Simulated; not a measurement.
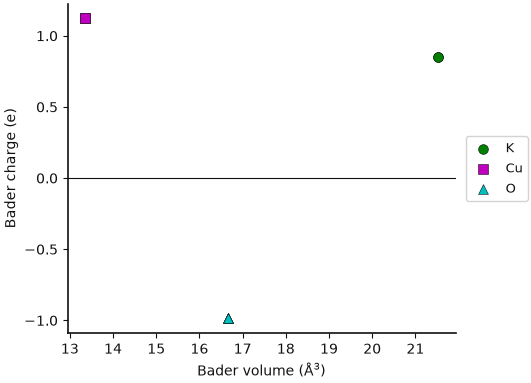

The picture comes from a calculation with the program.

Bader charges of the atoms (positive: electrons lost), against the volumes of their basins.

Input of the run:

```
crystal:
  lattice:
    - [4.657327, 0.0, 0.0]
    - [2.328663, -5.85576, 0.0]
    - [0.0, 0.0, -5.290645]
  atoms:
    - { symbol: Cu, position: [0.0, 0.0, 0.75] }
    - { symbol: Cu, position: [0.0, 0.0, 0.25] }
    - { symbol: O, position: [0.104, 0.792, 0.0] }
    - { symbol: O, position: [0.896, 0.208, 0.5] }
    - { symbol: O, position: [0.896, 0.208, 0.0] }
    - { symbol: O, position: [0.104, 0.792, 0.5] }
    - { symbol: K, position: [0.308, 0.384, 0.75] }
    - { symbol: K, position: [0.692, 0.616, 0.25] }
  symmetry: { tolerance: 0.0003 }
kpoints:
  mp_grid: { grid: [6, 6, 5], shift: [0, 0, 0] }
  band_path:
    path:
      - [0.0, 0.0, 0.0]
      - [0.0, -0.5, 0.0]
      - [0.42092905, -0.28953547, 0.0]
      - [0.57907095, 0.28953547, 0.0]
      - [0.0, 0.0, 0.0]
      - [0.0, 0.0, -0.5]
      - [0.57907095, 0.28953547, -0.5]
      - [0.42092905, -0.28953547, -0.5]
      - [0.0, -0.5, -0.5]
      - [0.0, -0.5, 0.0]
      - [0.0, 0.0, 0.0]
    npoints: 6
magnetization:
  spin_polarized: false
scf:
  occupations: { method: methfessel_paxton, width: 0.0118 }
  lower_state_search: "off"
  max_iter: 200
hamiltonian:
  pseudopotentials: { kind: paw }
  xc: pbe
  hubbard:
    projectors: all-electron-ortho-atomic
    sites: [{ species: Cu, l: d, u_eff: 4.14 }]
basis:
  ecutwfc: 420
  fft_grid_basis: typed
output:
  forces: true
  stress: true
  eigenvalues: true
  bader: true
  populations: true
  elf: true
  write_potential: true
  volumetric_format: npy
  dos:
    e_range: [-12, 8]
    de: 0.05
    projected: { site_lists: { Cu: [Cu], K: [K], O: [O] } }
checkpoint:
  read: saved_state
```

What are the charges by element?

Answer. The Bader charges are Cu +1.12 e, K +0.85 e and O −0.99 e. Summed over the cell, Cu gives up most (2.2 e) and O takes most (3.9 e).

Which atoms take the most room?

Answer. K has the largest basins, 21.5 Å³ on average, and Cu the smallest, 13.4 Å³.

The structure was built from a prototype or by substitution, so it need not be a known phase. The atoms aren't at rest in this cell (largest force 1.2 eV/Å), so the relaxed material can differ.

Timing: the run behind this (8 atoms in its input) took 93 s of wall time on one thread (processor not recorded). The program was a development build.
